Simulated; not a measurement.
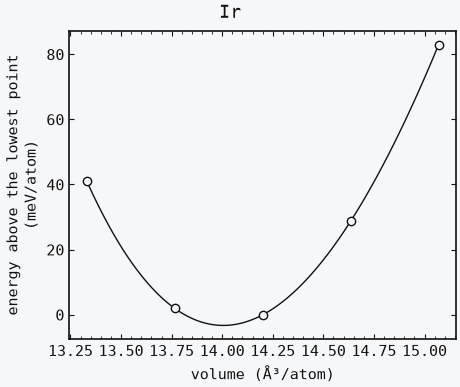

The picture above shows the energy above the lowest point against volume for Ir, space group Fm-3m (No. 225) (one of a set of cubic test structures, which need not be the stable phase).

Computed with a development build: equation of state of a cubic crystal from periodic Kohn-Sham density functional theory without spin, third-order Birch-Murnaghan fit to the free energies; pressure corrected for the finite basis. Level: HSE06.

- structure type: fcc
- atoms in cell: 1
- space group number: 225
- lattice centring: face-centred primitive
- k mesh: 6×6×6
- occupation method: Fermi–Dirac
- occupation width: 0.1 eV
- wave cutoff: 700 eV
- datasets: hard PAW
- density tolerance: 1e-10 eV
- bands: 20
- density cutoff ratio: 4
- search for lower states: default
- exchange singularity: regularized

From this curve and the settings, what does the calculation give for the pressure at the same points?

The pressure falls from 22.1 GPa at volume 13.33 Å³/atom to −24.1 GPa at 15.07 Å³/atom, and changes sign near 14.02 Å³/atom.

```csv
volume (Å³/atom),pressure (GPa)
13.33,22.1
13.77,7.1
14.20,-5.3
14.64,-15.6
15.07,-24.1
```

Caveats: coarse k-mesh, values are not converged in k; pseudopotentials made with PBE, not this functional.
